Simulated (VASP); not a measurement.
**Energy of AlAs along a strain of the cell**

System: AlAs (F-43m, 2 atoms in the cell).
Method: DFT, PBE, plane waves, PAW (VASP 6.6.1).

The 8 runs differ only in the geometry, by a strain of the cell at fixed fractional positions. Against run 5, the strain is εzz = η. The structure was built on a prototype by a generator. The geometry comes from this level: r2SCAN (a point of a series of strains).

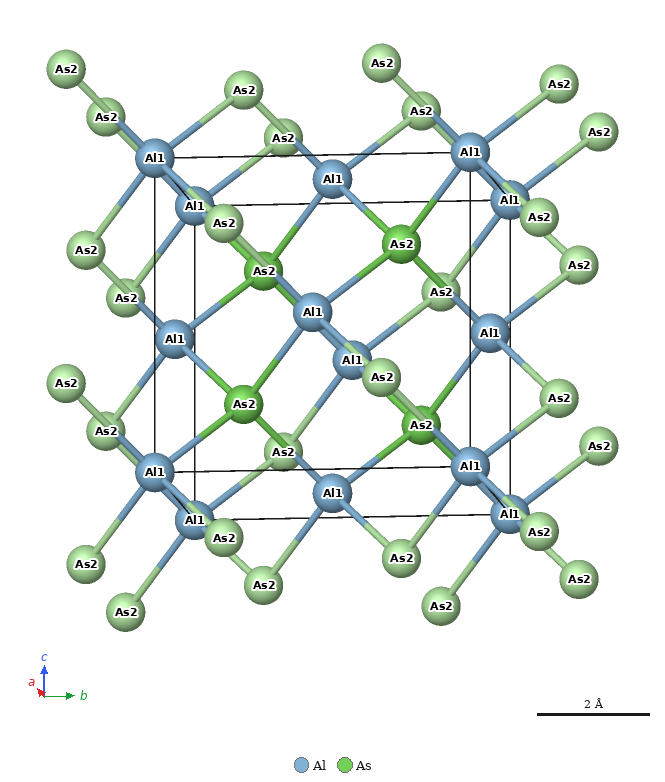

Figure 1. The structure of run 5 (ball-and-stick view of the cell 4 times as large as that of the calculation, set on its symmetry axes, seen at an oblique angle; neighbours outside the cell are drawn fainter; atoms are numbered from 1 in the order of the input).

## INCAR of run 5
```
ENCUT = 520.000000
SIGMA = 0.020000
EDIFF = 1.00e-07
GGA = PE
PREC = Accurate
IBRION = -1
ISIF = 2
ISMEAR = -1
NBANDS = 11
NELM = 120
NSW = 0
LASPH = .TRUE.
LCHARG = .FALSE.
LWAVE = .FALSE.
LREAL = .FALSE.
```

## KPOINTS of run 5
```
KPOINTS created by Atomic Simulation Environment
0
Gamma
8 8 8
0 0 0
```

## KPOINTS_OPT of run 5
```
special points
7
Reciprocal
0.0000000000 0.0000000000 0.0000000000 1
-0.5000000000 -0.5000000000 0.0000000000 1
-0.3750000000 -0.3750000000 0.2500000000 1
-0.3750000000 0.0000000000 0.3750000000 1
0.0000000000 0.0000000000 0.5000000000 1
-0.5000000000 -0.2500000000 0.2500000000 1
0.0000000000 0.5000000000 0.5000000000 1
```

## POSCAR of run 5
```
Al As
 1.0000000000000000
     0.0000000000000000    2.8389246376776147    2.8389246376776147
     2.8389246376776147    0.0000000000000000    2.8389246376776147
     2.8389246376776147    2.8389246376776147    0.0000000000000000
 Al  As
   1   1
Cartesian
  0.0000000000000000  0.0000000000000000 -0.0000000000000000
  1.4194623188388074  1.4194623188388074  1.4194623188388074
```

Command:
```bash
mpirun -np 1 vasp_std
```

Lattice vectors (Å) and fractional positions of run 5:
```
   0.000000    2.838925    2.838925
   2.838925    0.000000    2.838925
   2.838925    2.838925    0.000000
Al -0.000000  0.000000  0.000000
As  0.250000  0.250000  0.250000
```

Run 6 differs from it as follows:
```diff
-     0.0000000000000000    2.8389246376776147    2.8389246376776147
-     2.8389246376776147    0.0000000000000000    2.8389246376776147
-     2.8389246376776147    2.8389246376776147    0.0000000000000000
+     0.0000000000000000    2.8389246376999999    2.8673138841000001
+     2.8389246376999999    0.0000000000000000    2.8673138841000001
+     2.8389246376999999    2.8389246376999999    0.0000000000000000
-  0.0000000000000000  0.0000000000000000 -0.0000000000000000
-  1.4194623188388074  1.4194623188388074  1.4194623188388074
+  0.0000000000000000  0.0000000000000000  0.0000000000000000
+  1.4194623188500000  1.4194623188500000  1.4336569420499998
```

## Results, with one run withheld

```tsv
run	strain parameter η (%)	free energy per atom, from the lowest run given (meV)	pressure (GPa)
1	−4.0000	27.66	5.40
2	−3.0000	18.95	4.51
3	−2.0000	11.91	3.66
4	−1.0000	6.51	2.85
5	0.0000	2.75	2.07
6	1.0000	?	?
7	2.0000	0.00	0.61
8	3.0000	0.97	−0.07
```

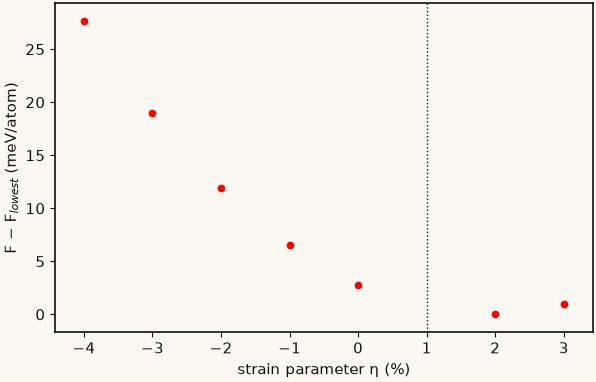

Figure 2. Free energy per atom of the runs given; the dotted line marks run 6.

What should run 6 give?

A cubic polynomial in the coordinate, fitted to the 7 runs given, misses them by at most 0.01 meV per atom. With x = η + 0.7143, it reads F = 5.274 − 4.1124 x + 0.80948 x² − 0.003829 x³ (meV per atom). At run 6 it gives 0.58 meV per atom, and the run itself gives 0.59. The fit has its minimum at η = 1.8734 %.

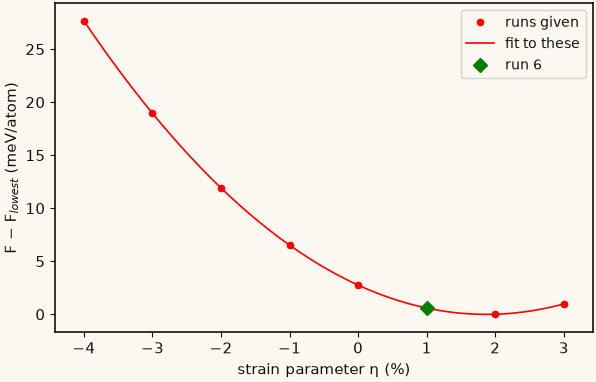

Figure 3. The fit and the withheld run.

## OSZICAR and lines of OUTCAR (run 6)
```
N       E                     dE             d eps       ncg     rms          rms(c)
DAV:   1     0.141200840800E+02    0.14120E+02   -0.29272E+03  1306   0.539E+02
DAV:   2    -0.856567148432E+01   -0.22686E+02   -0.21319E+02  1669   0.877E+01
DAV:   3    -0.959427842806E+01   -0.10286E+01   -0.10263E+01  1647   0.184E+01
DAV:   4    -0.960228839032E+01   -0.80100E-02   -0.80093E-02  1514   0.193E+00
DAV:   5    -0.960243636527E+01   -0.14797E-03   -0.14797E-03  1587   0.255E-01    0.317E+00
DAV:   6    -0.941483649127E+01    0.18760E+00   -0.33901E-01  1439   0.209E+00    0.183E+00
DAV:   7    -0.938308998054E+01    0.31747E-01   -0.16475E-01  1493   0.159E+00    0.676E-01
DAV:   8    -0.938368286534E+01   -0.59288E-03   -0.11186E-02  1421   0.492E-01    0.110E-01
DAV:   9    -0.938379222277E+01   -0.10936E-03   -0.41583E-04  1586   0.116E-01    0.618E-02
DAV:  10    -0.938393010805E+01   -0.13789E-03   -0.18646E-04  1448   0.728E-02    0.712E-03
DAV:  11    -0.938393374101E+01   -0.36330E-05   -0.20920E-05  1560   0.194E-02    0.572E-03
DAV:  12    -0.938393369962E+01    0.41390E-07   -0.20015E-06  1515   0.690E-03    0.175E-03
DAV:  13    -0.938393390013E+01   -0.20051E-06   -0.20246E-07  1556   0.235E-03    0.147E-03
DAV:  14    -0.938393388663E+01    0.13499E-07   -0.30737E-08   827   0.767E-04
   1 F= -.93839339E+01 E0= -.93839339E+01  d E =-.242653E-10
       N       E                     dE             ncg
DAV:   1     0.826200884065E+03   -0.15217E+04      154
DAV:   2     0.671842939488E+03   -0.15436E+03      207
DAV:   3     0.666367009291E+03   -0.54759E+01      216
DAV:   4     0.666335101747E+03   -0.31908E-01      192
DAV:   5     0.666334504882E+03   -0.59686E-03      194
DAV:   6     0.666334486254E+03   -0.18628E-04      189
DAV:   7     0.666334485591E+03   -0.66238E-06      213
DAV:   8     0.666334485573E+03   -0.18529E-07      165
[... from OUTCAR:]
   NELECT =       8.0000    total number of electrons
 E-fermi :   4.1204
  free  energy   TOTEN  =        -9.3839338866 eV
  energy  without entropy=       -9.3839338866  energy(sigma->0) =       -9.38393389
```

Run times: 8 timed runs behind this (PBE single point; inputs of 2 atoms) took 22 to 28 s of wall time each (median 24 s), on one MPI rank of Intel Xeon Platinum 8488C. The hosts were shared with other jobs.
